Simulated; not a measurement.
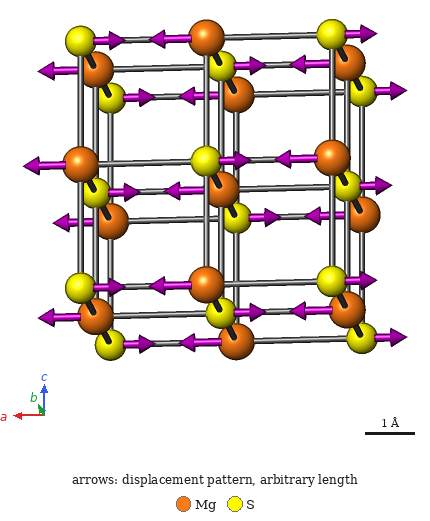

One vibrational mode of crystalline MgS (a generated structure) at the zone centre. The purple arrows give the relative displacements of the atoms. Style: ball-and-stick. Shown: the conventional cell (4 times the calculation's cell), from a free direction. Lengths and directions refer to the drawn axes.

Level of theory: DFT PBE, scalar-relativistic, plane waves, PAW.

Input
```yaml
crystal:
  lattice:
    - [0.0, 2.6148795105, 2.6148795105]
    - [2.6148795105, 0.0, 2.6148795105]
    - [2.6148795105, 2.6148795105, 0.0]
  atoms:
    - { symbol: Mg, position: [0.5, 0.5, 0.5] }
    - { symbol: S, position: [0.0, 0.0, 0.0] }
basis:
  ecutwfc: 420
kpoints:
  mp_grid: { grid: [8, 8, 8] }
hamiltonian:
  xc: pbe
scf:
  occupations: { method: fixed }
output:
  eigenvalues: true
phonons:
  method: dfpt
  dielectric: true
  rigid_motions: translations
  eigenvectors: true
  qmesh: [4, 4, 4]
  temperatures: { t_max: 1000, t_step: 100 }
  qpath:
    path:
      - [[0.0, 0.0, 0.0], [0.5, 0.0, 0.5], [0.625, 0.25, 0.625]]
      - [[0.375, 0.375, 0.75], [0.0, 0.0, 0.0], [0.5, 0.5, 0.5], [0.5, 0.25, 0.75], [0.5, 0.0, 0.5]]
    npoints: 8
```

Launched with:
```bash
dft run input.yaml --threads 1 --pin off --max-ram 2048MiB --backend cpu --events-out ev --progress --plain --runs-dir out
```

Frequencies are those without the non-analytic (LO–TO) term.

**Give the symmetry, activity and frequency of this mode.**

This is the T₁u mode (triply degenerate; one member of the set is drawn) at 27.7 meV, the only optical level, infrared-active by symmetry. The Mg sublattice moves against the S sublattice, along a; it stretches short Mg–S bonds (2.61 Å); the kinetic energy is shared as Mg 57 %, S 43 %. Its infrared intensity is 28 (D/Å)²/amu for the set. The value is the transverse one; the longitudinal partner lies at 389 cm⁻¹.

Time and hardware: the PBE phonon run behind this took 3.5 min (wall time) on one thread of Arm Neoverse V1, with a peak memory of 0.72 GiB. The host was shared with other jobs. The program was a development build.
